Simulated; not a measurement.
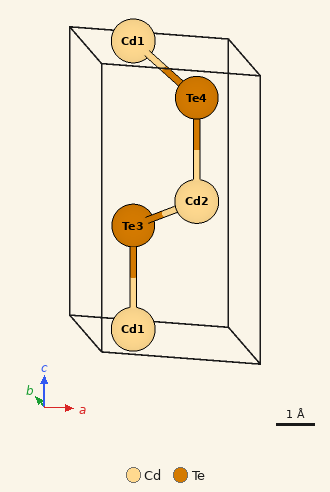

Figure 1. The structure (ball-and-stick view of the cell of the calculation, seen slightly off an axis; atoms are numbered from 1 in the order of the input). An atom can appear more than once, as a periodic image. Near neighbours in the periodic cell (some may lie outside the picture): Cd has 4 Te at 2.79 to 2.82 Å; Te has 4 Cd at 2.79 to 2.82 Å.

Band-structure calculation, with input and output: CdTe

The run: band-structure calculation of CdTe (P6₃mc, 4 atoms in the cell). Method and program: DFT, r2SCAN, plane waves, PAW, no spin polarisation.

The structure was built on a prototype by a generator. The geometry comes from this level: r2SCAN (a point of a series of strains). It belongs to a series of runs on one base structure; here: epitaxial_xy strain -4.0%. Figures and captions count atoms from 1; the log counts them from 0 in places.

The program's output
```
scf.n_extra_bands = 5 over 36 filled bands (N_el = 72.0): the run solves 41 bands
Engine: dft, x86_64-unknown-linux-gnu
Pseudopotentials: kind: paw
Pseudopotential: Cd, paw, valence charge 20, recommended cutoff 500 eV (meta_gga), Cd.paw
Pseudopotential: Te, paw, valence charge 16, recommended cutoff 500 eV (meta_gga), Te.paw
Functional definition: r2SCAN
  parameter k0 = 0.174
  parameter k1 = 0.065
  parameter a1 = 4.9479
  exchange = r2scan_x(k0 = k0, k1 = k1, a1 = a1)
  correlation = r2scan_c
Crystal: 4 atoms, lattice volume = 134.259 Å³
Basis set: ecut = 500 eV, 3431 PW (Γ), exchange–correlation on 144×144×240 points (64 copies of the dense FFT grid, shifted against one another)
Bands: 41, of which v1, the nominal top of the filled ones, is band 36 counted from 1 (35 counted from 0)
Symmetry: 12 space group operations
Space group: P63mc (ITA 186), of the structure as read, at distance tolerance 5.1e-5 Å
k-points: 21 of 144 (time reversal used)
Non-local potential: Cd, projectors of the file, l = 0: 3, l = 1: 2, l = 2: 2, l = 3: 1
Non-local potential: Te, projectors of the file, l = 0: 2, l = 1: 2, l = 2: 2, l = 3: 2
PAW form: soft (Blöchl's): semilocal exchange-correlation on the pseudo side does not see the compensation charge
PAW frozen core: Cd, regenerated for the run's functional (the file was generated under x = pbe(κ = 0.804, μ = 0.2195149727645171), c = pbe(β = 0.06672455060314922))
PAW frozen core: Te, regenerated for the run's functional (the file was generated under x = pbe(κ = 0.804, μ = 0.2195149727645171), c = pbe(β = 0.06672455060314922))
PAW one-centre angular grid: Cd, 590 points (default); XC on 160 Gauss nodes
PAW one-centre angular grid: Te, 590 points (default); XC on 160 Gauss nodes
Initial density: superposition of atomic densities (neutral atoms: chi_scale 0, normalization atom), corrected by the library's trained network
Initial wavefunctions: pseudopotential atomic-orbital guess
Functional: x = r2scan, c = r2scan; τ floored in thin density (d = 2e-4 eV/Å³)
SCF iter   1: F=—  HF=-30528.145572 eV  |F-HF|=—  |Δ(HF+E_count)|=         —  Δρ=4.58e-3  dr2=1.76e-2  dr2_τ=2.17e-2  ethr=1.77e-3  ⟨swp⟩=5.0  Hψ=2733  notcnv=0  defer=60
preconditioner: auto → Resta (q_TF=auto, 2.459 Å⁻¹)  ε∞=4.0  [insulator: Δε(μ)=1.046 eV  Ē_g=11.081 eV  n_scr=36 (ndim 8)  ℏωp=19.2 eV  f_vac=0.184  ε∞_Penn≈4.0]
SCF iter   2: F=—  HF=-30528.159551 eV  |F-HF|=—  |Δ(HF+E_count)|=   1.40e-2  Δρ=2.50e-3  dr2=4.18e-3  dr2_τ=7.49e-4  ethr=2.44e-5  ⟨swp⟩=3.0  Hψ=1489  notcnv=0  defer=62
SCF iter   3: F=—  HF=-30528.161597 eV  |F-HF|=—  |Δ(HF+E_count)|=   2.05e-3  Δρ=6.40e-4  dr2=5.24e-4  dr2_τ=1.98e-5  ethr=5.80e-6  ⟨swp⟩=3.0  Hψ=1459  notcnv=0  defer=62
SCF iter   4: F=—  HF=-30528.161844 eV  |F-HF|=—  |Δ(HF+E_count)|=   2.47e-4  Δρ=1.42e-4  dr2=4.58e-5  dr2_τ=1.49e-6  ethr=7.28e-7  ⟨swp⟩=2.0  Hψ=1261  notcnv=0  defer=62
SCF iter   5: F=—  HF=-30528.161786 eV  |F-HF|=—  |Δ(HF+E_count)|=   5.75e-5  Δρ=5.92e-5  dr2=6.08e-6  dr2_τ=1.72e-7  ethr=6.35e-8  ⟨swp⟩=2.0  Hψ=1428  notcnv=0  defer=36
SCF iter   6: F=—  HF=-30528.161790 eV  |F-HF|=—  |Δ(HF+E_count)|=   3.95e-6  Δρ=1.17e-5  dr2=2.67e-7  dr2_τ=4.01e-9  ethr=8.44e-9  ⟨swp⟩=2.0  Hψ=1218  notcnv=0  defer=37
SCF iter   7: F=-30528.161790 eV  HF=-30528.161790 eV  |F-HF|=5.33e-9  |Δ(HF+E_count)|=   2.50e-7  Δρ=3.04e-6  dr2=9.57e-9  dr2_τ=8.06e-10  ethr=1.39e-10  ⟨swp⟩=16.1  Hψ=6555  notcnv=0
SCF 1 converged in 7 iterations: F = -30528.161790 eV  dr2 = 9.57e-9
  greatest PAW one-centre occupation: 1.001 electrons in one spin orbital (limit 2), on the Cd atom at site 0 (counted from 0), in its partial waves of l = 1
NSCF: frozen V_eff on 6 k-points
SCF converged after 7 iterations
Free energy (F): -30528.161790 eV
Harris-Foulkes:  -30528.161790 eV  (|F-HF|=5.33e-9)
Internal energy: -30528.161790 eV  (E = F + TS)
E sigma→0 (E₀):  -30528.161790 eV
Fermi energy:    7.572153 eV
--- Per-component energies (eV) ---
  E_band       = -1642.531992
  E_kinetic    = 1372.471593
  E_local      = -10778.155839  (includes V_loc(G=0)·N_el)
  E_nonlocal   = -551.397746
  E_hartree    = 5444.321049
  E_xc         = -567.559770
  E_vxc        = -716.095460  (∫ρ·V_xc dr)
  E_paw        = -17585.750823  (= ΣΔE_a)
  E_vpaw       = -1906.456302  (= ΣTr[D̂ρ^β])
  E_aug_tail   = -0.000061  (compensation charges beyond the density's cutoff)
  E_vtau       = 48.459794  (kinetic-family band-sum trace: ∫τ·v_τ [+ j·A + Jᵃ·Aᵃ] dr)
  E_ewald      = -7861.530362
  E_core_change = -0.559830  (= ΣΔE_core)
  E_smearing   = -0.000000  (= −TS)
  E_closure    = -0.000000  (closes the sum)
  Σ components = -30528.161790   (vs F -30528.161790, Δ=0.00e0)
--- Forces (eV/Å), atoms counted from 1 ---
  atom   1  Cd     0.00000000    -0.00000000    -0.00012396
  atom   2  Cd     0.00000000     0.00000000    -0.00012396
  atom   3  Te    -0.00000000    -0.00000000     0.00013733
  atom   4  Te     0.00000000     0.00000000     0.00013733
  max |Σ_I F_I| component: 2.67e-5 eV/Å
--- Stress (GPa, compression-positive) ---
        3.083013       0.000000       0.000000
        0.000000       3.083013      -0.000000
       -0.000000       0.000000       0.011194
  P = ⅓ Tr σ = 2.0591 GPa (20.591 kbar)
--- Band table (eV; the first three rows and the last of 21) ---
  k-point 0: bands = ["-97.5716", "-97.5716", "-57.7241", "-57.7241", "-57.7241", "-57.7241", "-57.7233", "-57.7232", "-29.3886", "-29.3884", "-29.3772", "-29.3772", "-29.3771", "-29.3771", "-29.3532", "-29.3532", "-29.3531", "-29.3531", "-4.1799", "-3.7900", "-1.2407", "-1.2133", "-1.2133", "-1.1598", "-1.1598", "-0.9581", "-0.9581", "-0.9345", "-0.9345", "-0.6618", "2.6735", "6.8425", "6.8425", "7.0407", "7.5722", "7.5722", "8.6640", "10.1192", "12.2947", "12.6730", "12.6730"]
  k-point 1: bands = ["-97.5716", "-97.5716", "-57.7241", "-57.7241", "-57.7241", "-57.7241", "-57.7233", "-57.7232", "-29.3886", "-29.3884", "-29.3772", "-29.3772", "-29.3771", "-29.3771", "-29.3532", "-29.3532", "-29.3531", "-29.3531", "-4.1228", "-3.8463", "-1.2062", "-1.2062", "-1.1966", "-1.1685", "-1.1685", "-0.9540", "-0.9540", "-0.9373", "-0.9373", "-0.8104", "3.1631", "5.8946", "6.9381", "6.9381", "7.4518", "7.4518", "9.6770", "10.1982", "12.2110", "12.7949", "12.7949"]
  k-point 2: bands = ["-97.5716", "-97.5716", "-57.7241", "-57.7241", "-57.7241", "-57.7241", "-57.7233", "-57.7233", "-29.3885", "-29.3885", "-29.3772", "-29.3772", "-29.3772", "-29.3772", "-29.3531", "-29.3531", "-29.3531", "-29.3531", "-3.9842", "-3.9842", "-1.1881", "-1.1881", "-1.1881", "-1.1881", "-1.0498", "-1.0498", "-0.9451", "-0.9451", "-0.9451", "-0.9451", "4.3631", "4.3631", "7.1828", "7.1828", "7.1828", "7.1828", "10.2998", "10.2998", "12.9238", "12.9238", "13.1314"]
  k-point 20: bands = ["-97.5716", "-97.5716", "-57.7242", "-57.7242", "-57.7242", "-57.7242", "-57.7233", "-57.7233", "-29.3880", "-29.3880", "-29.3774", "-29.3774", "-29.3772", "-29.3772", "-29.3526", "-29.3526", "-29.3525", "-29.3525", "-3.6424", "-3.6424", "-1.1233", "-1.1233", "-1.1052", "-1.1052", "-0.9580", "-0.9580", "-0.9565", "-0.9565", "-0.3560", "-0.3560", "3.1363", "3.1363", "4.8832", "4.8832", "5.9764", "5.9764", "10.4371", "10.4371", "12.3548", "12.3548", "14.0357"]
```

File rho_z.tsv
```
# z_ang	rho[e/angstrom^3]
# format = dft-planar-average/11
# lattice	4.448744053	0.000000000	0.000000000
# lattice	-2.224372026	3.852725365	0.000000000
# lattice	0.000000000	0.000000000	7.833161866
# sites	4
# site	48	0.000000000	2.568483577	0.060220003
# site	48	2.224372026	1.284241788	3.976800936
# site	52	0.000000000	2.568483577	2.877215697
# site	52	2.224372026	1.284241788	6.793796630
0.000000	1.287187e0
0.130553	1.255447e0
0.261105	1.079444e0
0.391658	8.177191e-1
0.522211	5.492679e-1
0.652763	3.340384e-1
0.783316	1.939283e-1
0.913869	1.177900e-1
1.044422	8.156168e-2
1.174974	6.595359e-2
1.305527	6.137123e-2
1.436080	6.378741e-2
1.566632	7.171228e-2
1.697185	8.488299e-2
1.827738	1.037663e-1
1.958290	1.287657e-1
2.088843	1.642140e-1
2.219396	2.291025e-1
2.349949	3.462690e-1
2.480501	5.154399e-1
2.611054	7.035458e-1
2.741607	8.578636e-1
2.872159	9.314573e-1
3.002712	9.074450e-1
3.133265	8.130226e-1
3.263817	7.141579e-1
3.394370	6.880297e-1
3.524923	7.800418e-1
3.655476	9.693917e-1
3.786028	1.171734e0
3.916581	1.287187e0
4.047134	1.255447e0
4.177686	1.079444e0
4.308239	8.177191e-1
4.438792	5.492679e-1
4.569344	3.340384e-1
4.699897	1.939283e-1
4.830450	1.177900e-1
4.961003	8.156168e-2
5.091555	6.595359e-2
5.222108	6.137123e-2
5.352661	6.378741e-2
5.483213	7.171228e-2
5.613766	8.488299e-2
5.744319	1.037663e-1
5.874871	1.287657e-1
6.005424	1.642140e-1
6.135977	2.291025e-1
6.266529	3.462690e-1
6.397082	5.154399e-1
6.527635	7.035458e-1
6.658188	8.578636e-1
6.788740	9.314573e-1
6.919293	9.074450e-1
7.049846	8.130226e-1
7.180398	7.141579e-1
7.310951	6.880297e-1
7.441504	7.800418e-1
7.572056	9.693917e-1
7.702609	1.171734e0
```

File v_z.tsv
```
# z_ang	v_es[eV]	v_tot[eV]
# format = dft-planar-average/11
# xc	r2scan
# density_cutoff_ev	2000
# datasets	Cd=:simpson_from_first_knot:soft:shift=0	Te=:simpson_from_first_knot:soft:shift=0
# lattice	4.448744053	0.000000000	0.000000000
# lattice	-2.224372026	3.852725365	0.000000000
# lattice	0.000000000	0.000000000	7.833161866
# sites	4
# site	48	0.000000000	2.568483577	0.060220003
# site	48	2.224372026	1.284241788	3.976800936
# site	52	0.000000000	2.568483577	2.877215697
# site	52	2.224372026	1.284241788	6.793796630
0.000000	3.490497e0	-8.234878e0
0.130553	4.156175e0	-7.105330e0
0.261105	4.804252e0	-5.858647e0
0.391658	5.525550e0	-4.360772e0
0.522211	6.318671e0	-2.658689e0
0.652763	7.192185e0	-7.902453e-1
0.783316	8.144523e0	1.047768e0
0.913869	9.123016e0	2.651979e0
1.044422	9.990757e0	3.833763e0
1.174974	1.060277e1	4.564238e0
1.305527	1.095051e1	4.952299e0
1.436080	1.110140e1	5.092787e0
1.566632	1.105216e1	4.861344e0
1.697185	1.077914e1	4.258120e0
1.827738	1.017156e1	3.276342e0
1.958290	9.203370e0	1.794770e0
2.088843	8.196038e0	2.276096e-1
2.219396	7.543086e0	-9.957246e-1
2.349949	7.433546e0	-1.689088e0
2.480501	7.812512e0	-1.879144e0
2.611054	8.427718e0	-1.739715e0
2.741607	8.893214e0	-1.688695e0
2.872159	8.819404e0	-2.093254e0
3.002712	7.953248e0	-3.260544e0
3.133265	6.419214e0	-5.082977e0
3.263817	4.689843e0	-7.077735e0
3.394370	3.260103e0	-8.687298e0
3.524923	2.443778e0	-9.626167e0
3.655476	2.331101e0	-9.789206e0
3.786028	2.787390e0	-9.215540e0
3.916581	3.490497e0	-8.234878e0
4.047134	4.156175e0	-7.105330e0
4.177686	4.804252e0	-5.858647e0
4.308239	5.525550e0	-4.360772e0
4.438792	6.318671e0	-2.658689e0
4.569344	7.192185e0	-7.902453e-1
4.699897	8.144523e0	1.047768e0
4.830450	9.123016e0	2.651979e0
4.961003	9.990757e0	3.833763e0
5.091555	1.060277e1	4.564238e0
5.222108	1.095051e1	4.952299e0
5.352661	1.110140e1	5.092787e0
5.483213	1.105216e1	4.861344e0
5.613766	1.077914e1	4.258120e0
5.744319	1.017156e1	3.276342e0
5.874871	9.203370e0	1.794770e0
6.005424	8.196038e0	2.276096e-1
6.135977	7.543086e0	-9.957246e-1
6.266529	7.433546e0	-1.689088e0
6.397082	7.812512e0	-1.879144e0
6.527635	8.427718e0	-1.739715e0
6.658188	8.893214e0	-1.688695e0
6.788740	8.819404e0	-2.093254e0
6.919293	7.953248e0	-3.260544e0
7.049846	6.419214e0	-5.082977e0
7.180398	4.689843e0	-7.077735e0
7.310951	3.260103e0	-8.687298e0
7.441504	2.443778e0	-9.626167e0
7.572056	2.331101e0	-9.789206e0
7.702609	2.787390e0	-9.215540e0
```

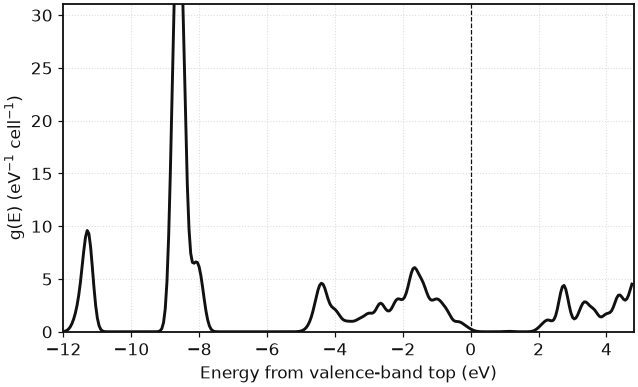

Figure 2. Density of states (the curve is built from the levels of the k mesh with Gaussians 0.3 eV wide, which also blur the band edges), with energies from the valence-band top. There is a gap of 1.09 eV on the k-point mesh. Small ripples come from the finite k-point mesh.

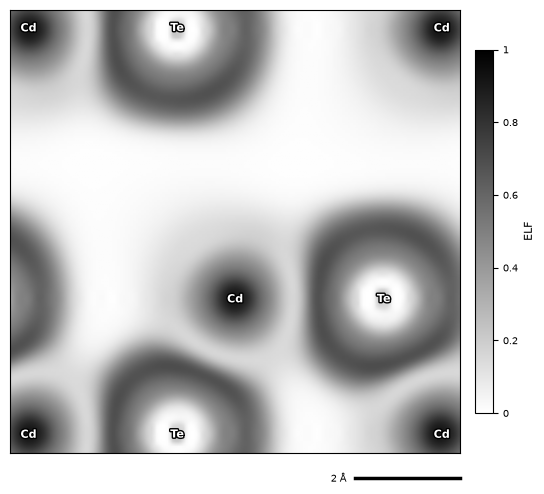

Figure 3. Electron localisation function on the (110) plane of the conventional cell. Cd–Te (2.79 Å): the ELF is about 0.50 at the midpoint. The strong features right at Cd lie inside the PAW spheres (semicore, d or f shells) and say nothing about bonding. Core electrons are frozen (PAW), so the fields are smoothed inside the atomic spheres.

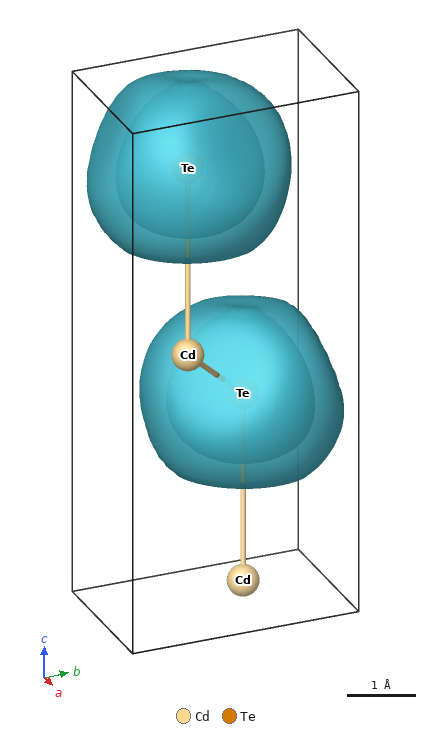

Figure 4. Isosurface of the ELF at 0.6 (cyan), seen slightly off an axis. Core shells and regions of very low density are left out. Sticks mark near contacts. The outline is the cell set on symmetry axes. Along the contacts the grid gives the following. Cd–Te (2.79 Å): the ELF is about 0.50 at the midpoint.

This output came from the following input.

The input
```yaml
crystal:
  lattice:
    - [4.448744053, 0.0, 0.0]
    - [-2.2243720265, 3.8527253648, 0.0]
    - [0.0, 0.0, 7.833161866]
  atoms:
    - { symbol: Cd, position: [0.3333333333, 0.6666666667, 0.0076878282] }
    - { symbol: Cd, position: [0.6666666667, 0.3333333333, 0.5076878282] }
    - { symbol: Te, position: [0.3333333333, 0.6666666667, 0.3673121718] }
    - { symbol: Te, position: [0.6666666667, 0.3333333333, 0.8673121718] }
kpoints:
  mp_grid: { grid: [6, 6, 4] }
  band_path:
    path:
      - [0.0, 0.0, 0.0]
      - [0.5, 0.0, 0.0]
      - [0.3333333333, 0.3333333333, 0.0]
      - [0.0, 0.0, 0.5]
      - [0.5, 0.0, 0.5]
      - [0.3333333333, 0.3333333333, 0.5]
    npoints: 1
hamiltonian:
  xc: r2scan
scf:
  occupations: { method: fixed }
  n_extra_bands: 5
output:
  forces: true
  stress: true
  eigenvalues: true
  write_density: true
  write_potential: true
  elf: true
  volumetric_format: npy
```

Run as:
```bash
dft run input.yaml --threads 2 --pin off --max-ram 29491MiB --backend cpu --events-out ev --progress --plain --runs-dir out
```

Key numbers

| quantity | value |
| --- | --- |
| outcome | converged |
| space group (tolerance 0.01 Å) | P6₃mc (186) |
| electrons treated | 72 |
| free energy | −30528.1618 eV |
| Fermi energy | 7.572 eV |
| gap on the k-point mesh | 1.09 eV |
| pressure | 2.06 GPa |
| largest force (length of the vector) | under 0.001 eV/Å |
| hardware | 2 threads of AMD EPYC (Zen 3), 1656 GiB of memory available, shared host |
| wall time | 8.8 s (CPU time 17 s) |
| peak memory | 0.85 GiB |

Remarks

Spin-orbit coupling is left out, which matters for Te.
